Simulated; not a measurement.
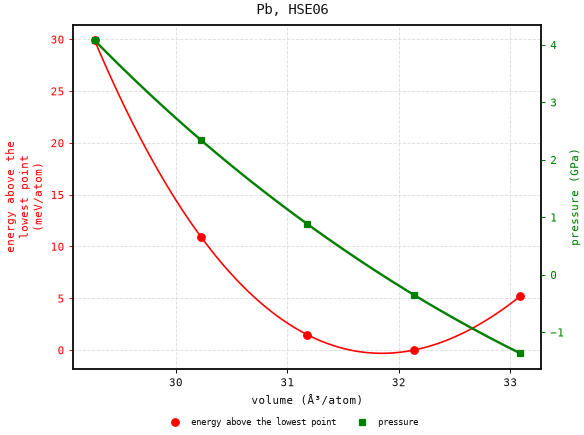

The figure shows the energy above the lowest point and pressure against volume for Pb, space group Fm-3m (No. 225) (one of a set of cubic test structures, which need not be the stable phase).

Computed with a development build: equation of state of a cubic crystal from periodic Kohn-Sham density functional theory without spin, third-order Birch-Murnaghan fit to the free energies; pressure corrected for the finite basis. Level: HSE06, no spin-orbit coupling.

| setting | value |
| --- | --- |
| structure type | fcc |
| atoms in cell | 1 |
| space group number | 225 |
| lattice centring | face-centred primitive |
| k mesh | 6×6×6 |
| occupation method | Fermi–Dirac |
| occupation width | 0.1 eV |
| wave cutoff | 700 eV |
| datasets | hard PAW |
| density tolerance | 1e-10 eV |
| bands | 15 |
| density cutoff ratio | 4 |
| search for lower states | default |
| exchange singularity | regularized |

### Give the fitted equation-of-state parameters.

A third-order Birch–Murnaghan fit gives V0 = 31.85 Å³/atom, B0 = 39.3 GPa and B′ = 4.9.

### How does the pressure vary with volume?

It falls from 4.075 GPa at volume 29.27 Å³/atom to −1.367 GPa at 33.09 Å³/atom, and changes sign near 31.86 Å³/atom.

Limits of the calculation: modest k-mesh, values are not fully converged in k; no spin-orbit coupling with 6p elements; pseudopotentials made with PBE, not this functional.
